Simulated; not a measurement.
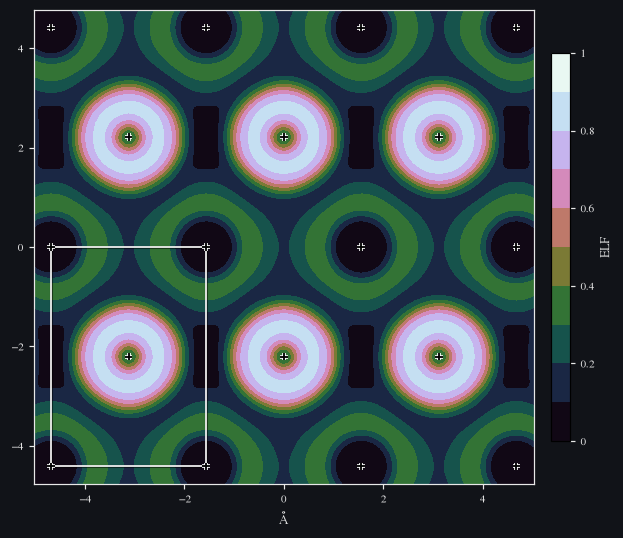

The electron localisation function on a plane through atoms (crosses mark nuclei in the plane).

Theory: DFT, HSE06, plane waves, PAW.

Candidates:
A. ScAlN2, a = 3.04 Å, b = 3.04 Å, c = 14.75 Å, α = 90.00°, β = 90.00°, γ = 120.00°. Space group R-3m; started from the ordered alloy on rocksalt lattice prototype, which need not be the ambient phase.
B. SnO, a = 3.12 Å, b = 3.12 Å, c = 3.12 Å, α = 90.00°, β = 90.00°, γ = 90.00°. Space group Pm-3m; started from the CsCl prototype, which need not be the ambient phase; changed on purpose from its base cell (hydrostatic strain +0.6%); computed pressure about −3 GPa in this cell.
C. RbCl, a = 4.02 Å, b = 4.02 Å, c = 4.02 Å, α = 90.00°, β = 90.00°, γ = 90.00°. Space group Pm-3m; started from the CsCl prototype, which need not be the ambient phase; changed on purpose from its base cell (hydrostatic strain +2.1%).

Which system is this?

Candidate B: SnO on the (101̄) plane of the conventional cell, which holds Sn and O. Sn–O (2.70 Å): the ELF is about 0.15 at the midpoint (no localised pair shows between them).

Run times: 3 timed runs behind this (HSE06 single point; inputs of 2 to 4 atoms) took 7 to 15 s of wall time each, on 4 threads (processor not recorded). Launch command: `dft run input.yaml --threads 4 --pin off --max-ram 3686MiB --backend cpu --events-out ev --progress --plain --runs-dir out`. The program was a development build.
